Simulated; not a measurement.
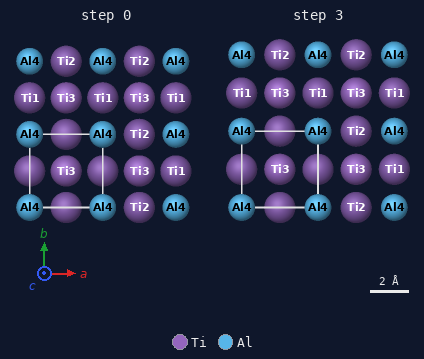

The structure of crystalline Ti$_{3}$Al (a generated structure, set up in Pm-3m) (coarse preliminary run) before (left) and after (right) a relaxation, at one scale.

A spheres-only model of the cell of the calculation, repeated 2 × 2 × 1 with one cell outlined, seen along the c axis.

Level of theory: DFT PBE, scalar-relativistic, plane waves, PAW.

The input:
```yaml
crystal:
  lattice:
    - [3.88121126, 0.0, 0.0]
    - [0.0, 3.88121126, 0.0]
    - [0.0, 0.0, 3.88121126]
  atoms:
    - { symbol: Ti, position: [0.0, 0.5, 0.5] }
    - { symbol: Ti, position: [0.5, 0.0, 0.5] }
    - { symbol: Ti, position: [0.5, 0.5, 0.0] }
    - { symbol: Al, position: [0.0, 0.0, 0.0] }
basis:
  ecutwfc: 420
kpoints:
  mp_grid: { grid: [4, 4, 4] }
hamiltonian:
  xc: pbe
scf:
  occupations: { method: gaussian, width: 0.1 }
  lower_state_search: "off"
output:
  forces: true
  stress: true
  eigenvalues: true
relax:
  adjacent_minimum: "off"
  f_tol: 0.04
  max_steps: 70
  cell: { stress_tol: 0.4 }
```

Launched with:
```bash
dft run input.yaml --threads 1 --pin off --max-ram 2560MiB --backend cpu --events-out ev --progress --plain --runs-dir out
```

Question: Summarise the run.

Answer: No atom moves by more than 0.005 Å relative to the cell. The drawn cell changes as follows: a = b = c 3.881 → 4.053 Å (+4.4 %); the volume changes by +13.9 %. Near-neighbour distances that change, for instance: Ti1–Ti2 2.744 → 2.866 Å, Ti1–Al4 2.744 → 2.866 Å. The space group stays Pm-3m (No. 221). After 2 accepted moves (3 points after the start) the energy has fallen by 103 meV per atom. All forces vanish by symmetry, so only the cell relaxes. The pressure goes from 18.34 to −0.16 GPa. At 1 point the geometry stayed and the basis and grid were re-selected for the new cell (energy shift of 0.9 meV per atom at most each time). Cost: 2.5 s on 1 thread of Intel(R) Xeon(R) Platinum 8559C (Emerald Rapids), with other jobs on the host, peak memory 0.39 GiB.

Limits of the set-up: the k-point mesh may be coarse for a cell with partly filled bands.
